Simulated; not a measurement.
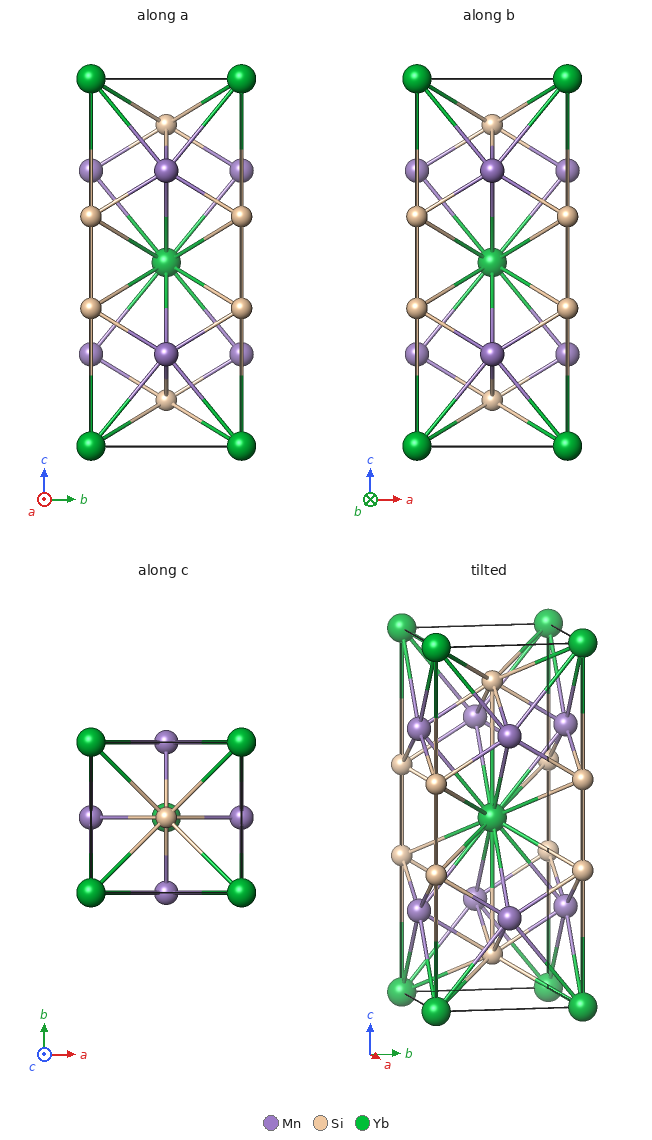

This ball-and-stick model is shown along the a axis, along the b axis, along the c axis and slightly off an axis. The frame is the conventional unit cell; atoms at its boundary are shown with their periodic copies.

Lattice parameters: a = 4.010 Å, b = 4.010 Å, c = 9.780 Å, α = 90.00°, β = 90.00°, γ = 90.00°. Put a along x and b in the xy plane.

**Record the structure as a POSCAR file.**

```
Mn Si Yb
1.0
     4.010    0.000    0.000
     0.000    4.010    0.000
     0.000    0.000    9.780
Mn Si Yb
4 4 2
Direct
  0.5000 0.0000 0.7500
  0.0000 0.5000 0.7500
  0.0000 0.5000 0.2500
  0.5000 0.0000 0.2500
  0.5000 0.5000 0.8750
  0.0000 0.0000 0.6250
  0.0000 0.0000 0.3750
  0.5000 0.5000 0.1250
  0.0000 0.0000 0.0000
  0.5000 0.5000 0.5000
```

Where the cell comes from: a generated cell, made by putting these elements into a known structure type (the compound may or may not exist in this form). No relaxation was applied. It went into a calculation with the program.

Time and hardware: the run behind this (5 atoms in its input) took 5.5 min of wall time on 2 threads (processor not recorded). The program was a development build.
